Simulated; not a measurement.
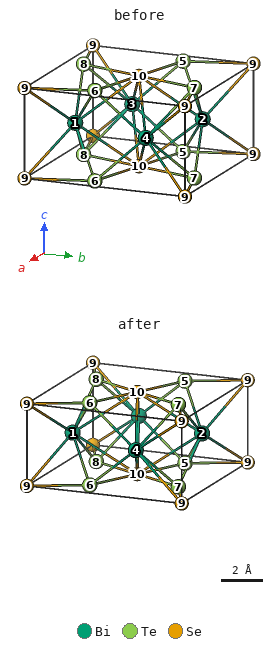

The structure of a crystal of Bi2Te2Se (built on the Nb2B2Mo-127 type type) before (top) and after (bottom) a relaxation, at one scale.

Style: ball-and-stick. Shown: the cell of the calculation, slightly off an axis.

All numbers below come from DFT, PBEsol, plane waves, PAW. Settings: plane-wave cutoff 420 eV; k-point mesh 4 × 4 × 4; occupations fermi dirac; smearing width 0.03 eV; no spin polarisation; cell and atoms relaxed; force threshold 0.01 eV/Å; at most 120 steps.

### Summarise the run.

The largest moves relative to the cell, 0.66 Å, are those of Te5, Te6, Te7 and Te8. Te7 goes along [1 −1 0]. By element the largest moves are Te 0.66 Å, Bi 0.43 Å. Se stays in place. The volume changes by −15.4 %, with a = b 8.606 → 8.298 Å (−3.6 %), c 4.624 → 4.206 Å (−9.0 %). Among the contacts that change: Te5–Te6 2.635 → 3.857 Å, Te5–Se10 3.498 → 3.101 Å, Bi1–Te6 3.471 → 3.090 Å, Bi1–Te7 3.440 → 3.309 Å. Bonds break: Te5–Te6 (2.64 → 3.86 Å), Te7–Te8 (2.64 → 3.86 Å). Bond angles that change, for instance: Bi1–Te7–Bi2 135.0° → 108.7°, Bi1–Te7–Bi2 78.6° → 60.9°, Te7–Bi2–Te8 101.4° → 119.1°. The space group stays P4/mbm (No. 127). Over 10 accepted moves (12 points after the start) the energy falls by 4.159 eV per cell of the calculation. The largest force component goes from 2 to 0.001 eV/Å. Pressure: −4.32 GPa at the start and −0.02 GPa at the end. The line search rejected the trial step at point 8 of the run, counted from 0. The SCF was repeated once at an unchanged geometry on a basis and grid sized afresh for the cell, which shifted the energy by 7.3 meV per cell of the calculation at most.

The PBEsol relaxation behind this (10 atoms in its input) needed 2.8 min of wall time on 4 threads of Arm Neoverse V1, with a peak memory of 1.3 GiB. Launch command: `dft run input.yaml --threads 4 --pin off --max-ram 4608MiB --backend cpu --events-out ev --progress --plain --runs-dir out`. The host was shared, so the time is rough. The program was a development build.
